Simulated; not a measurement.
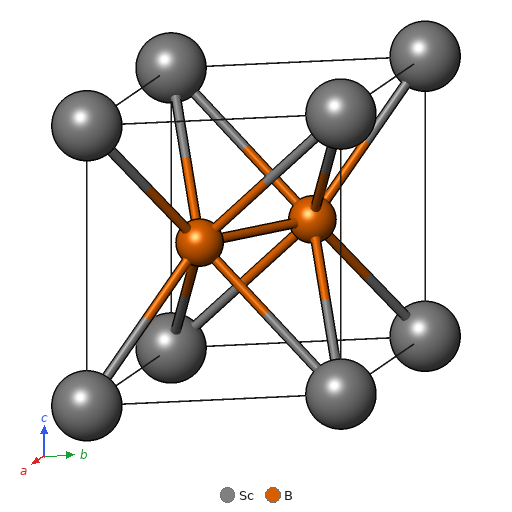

System: ScB₂, space group P6/mmm (No. 191) (cell built by us, not taken from a database). The picture shows the conventional cell.

Starting cell:
```xyz
3
Lattice="3.1269 0.0000 0.0000 -1.5635 2.7080 0.0000 0.0000 0.0000 3.4811" Properties=species:S:1:pos:R:3 pbc="T T T"
Sc    0.0000    0.0000    0.0000
B     0.0000    1.8053    1.7406
B     1.5635    0.9027    1.7406
```

Calculation: plane-wave density functional theory, PAW datasets, Gaussian smearing 0.15 eV: harmonic lattice thermodynamics at fixed volume from displacements in the supercell given. Level: PBEsol, no spin polarisation.

- PAW set: soft_2
- wave cutoff: 420 eV
- k mesh of unit cell: 12×12×10
- supercell: (3, 3, 2)

Predict the phonon free energy against temperature. The temperature takes the values 100, 200, 300, 400, 500, 600, 700, 800, 900, 1000 K.

The phonon free energy falls from 91 meV/atom at temperature 100 K to −105 meV/atom at 1000 K. The zero point phonon energy is 91.6 meV/atom.

```json
{"temperature (K)": "100", "phonon free energy (meV/atom)": "91"}
{"temperature (K)": "200", "phonon free energy (meV/atom)": "88"}
{"temperature (K)": "300", "phonon free energy (meV/atom)": "79"}
{"temperature (K)": "400", "phonon free energy (meV/atom)": "65"}
{"temperature (K)": "500", "phonon free energy (meV/atom)": "46"}
{"temperature (K)": "600", "phonon free energy (meV/atom)": "23"}
{"temperature (K)": "700", "phonon free energy (meV/atom)": "-4"}
{"temperature (K)": "800", "phonon free energy (meV/atom)": "-35"}
{"temperature (K)": "900", "phonon free energy (meV/atom)": "-68"}
{"temperature (K)": "1000", "phonon free energy (meV/atom)": "-105"}
```

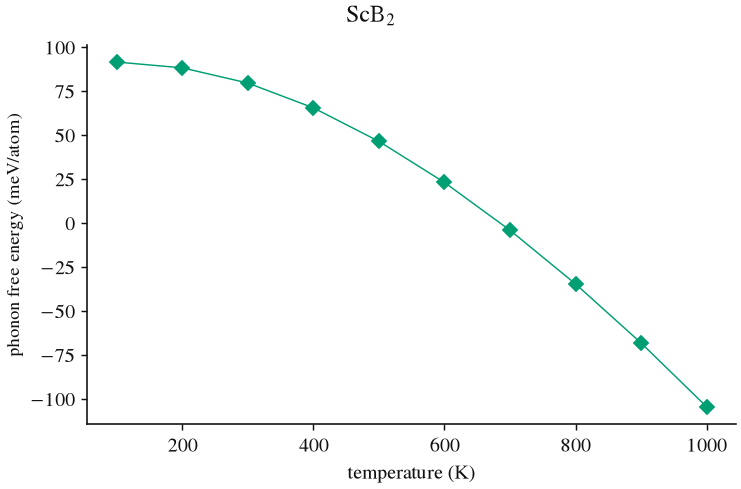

Limits of the calculation: a metal or a gap under 0.1 eV, low and unstable modes depend on mesh and smearing.

Timing: the PBEsol phonon run behind this took 4.1 min of wall time on 4 threads of Arm Neoverse V1, with a peak memory of 4.2 GiB. Launch command: `dft run input.yaml --threads 4 --pin off --max-ram 8192MiB --backend cpu --events-out ev --progress --plain --runs-dir out`. The host was shared, and the program was a development build.
